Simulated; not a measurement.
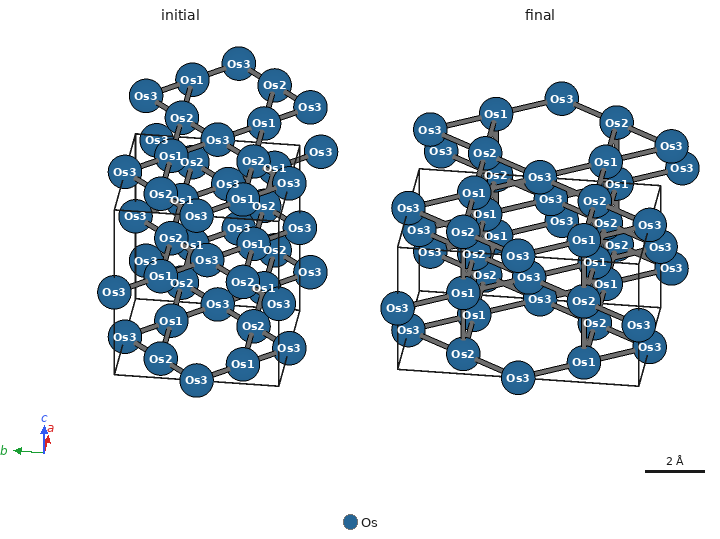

The structure of a crystal of Os (built on the random type) (coarse preliminary run) before (left) and after (right) a relaxation, at one scale.

Style: ball-and-stick. Shown: the conventional cell (4 times the calculation's cell), repeated 2 × 1 × 1 with one cell outlined, from a free direction. Lengths and directions refer to the drawn axes.

Case: random cell with space group Fmmm (No. 69).

Level of theory: DFT PBE, scalar-relativistic, plane waves, PAW.

Input file:
```yaml
crystal:
  lattice:
    - [0.0, 2.8591041555, 3.2837724662]
    - [2.634505918, 0.0, 3.2837724662]
    - [2.634505918, 2.8591041555, 0.0]
  atoms:
    - { symbol: Os, position: [0.0, 0.0, 0.5] }
    - { symbol: Os, position: [0.5, 0.5, 0.0] }
    - { symbol: Os, position: [0.5, 0.5, 0.5] }
basis:
  ecutwfc: 420
kpoints:
  mp_grid: { grid: [6, 6, 6] }
hamiltonian:
  xc: pbe
scf:
  occupations: { method: gaussian, width: 0.1 }
  lower_state_search: "off"
output:
  forces: true
  stress: true
  eigenvalues: true
relax:
  adjacent_minimum: "off"
  f_tol: 0.04
  max_steps: 70
  cell: { stress_tol: 0.4 }
```

Q: What changed between the two?

A: The energy falls by 5849 meV per atom in 16 accepted moves (19 points after the start). All forces vanish by symmetry, so only the cell relaxes. The pressure goes from 197.35 to 0.04 GPa. At 3 points the geometry stayed and the basis and grid were re-selected for the new cell (energy shift of 159 meV per atom at most each time). The atoms keep their places relative to the cell (all moves are under 0.005 Å). The volume changes by +12.2 %, with a 5.269 → 5.443 Å (+3.3 %), b 5.718 → 8.391 Å (+46.7 %), c 6.568 → 4.863 Å (−26.0 %). Some distances before and after: Os1–Os2 2.859 → 4.196 Å, Os1–Os2 (another image) 3.284 → 2.431 Å, Os1–Os3 1.944 → 2.501 Å, Os1–Os2 (another image) 2.635 → 2.722 Å. New near contacts form: Os1–Os2 (3.28 → 2.43 Å). Among the angles between lasting bonds that change: Os1–Os3–Os2 94.7° → 114.1°, Os1–Os3–Os2 85.3° → 65.9°, Os1–Os2–Os3 132.7° → 123.0°. The space group stays Fmmm (No. 69). The run took roughly 70 core-seconds on a shared host.
